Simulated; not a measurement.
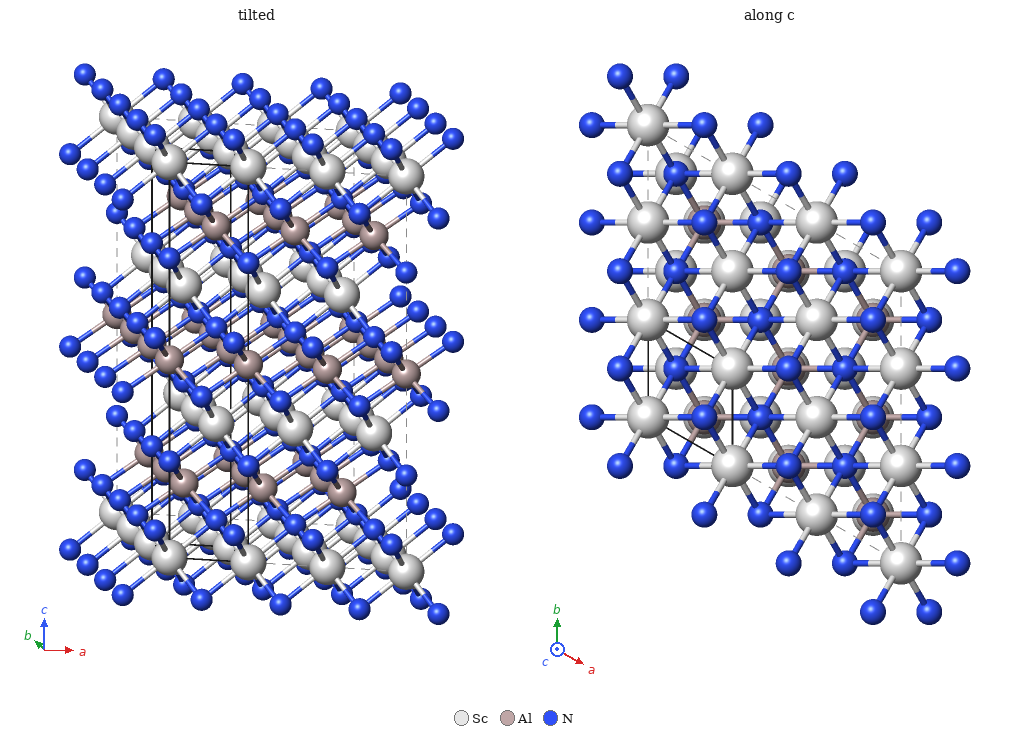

Ball-and-stick drawing of the structure, looking slightly off an axis and along the c axis. The solid frame is a single conventional unit cell within a 3×3×1 block. Some atoms of the next cells are drawn as well.

ScAlN$_{2}$, space group R-3m (No. 166), a = 3.04 Å, b = 3.04 Å, c = 14.75 Å, α = 90.00°, β = 90.00°, γ = 120.00°.

Method used: unnamed code, DFT, r2SCAN, plane waves, PAW. It ran with wavefunction cutoff 500 eV, k-points about 0.30 Å⁻¹ apart, no spin polarisation.

Question: Predict the gap.

Answer: A semiconductor at this level, with a gap of 1.18 eV, indirect; the smallest direct gap is 3.08 eV.

Question: Give the high-frequency dielectric constant.

Answer: ε∞ averages 7.1.

Source of the structure: a structure type filled with these elements by a generator (whether the compound takes this form wasn't checked). Earlier steps of the study, as a rule a relaxation of our own, may have changed the cell and positions, so they can lie some per cent off the listed ones. A calculation with the program used it as input.

Time and hardware: the run behind this (4 atoms in its input) needed 2.4 min of wall time on 2 threads of Arm Neoverse V2, with a peak memory of 1.5 GiB. The host was shared, so the time is rough. The program was a development build.
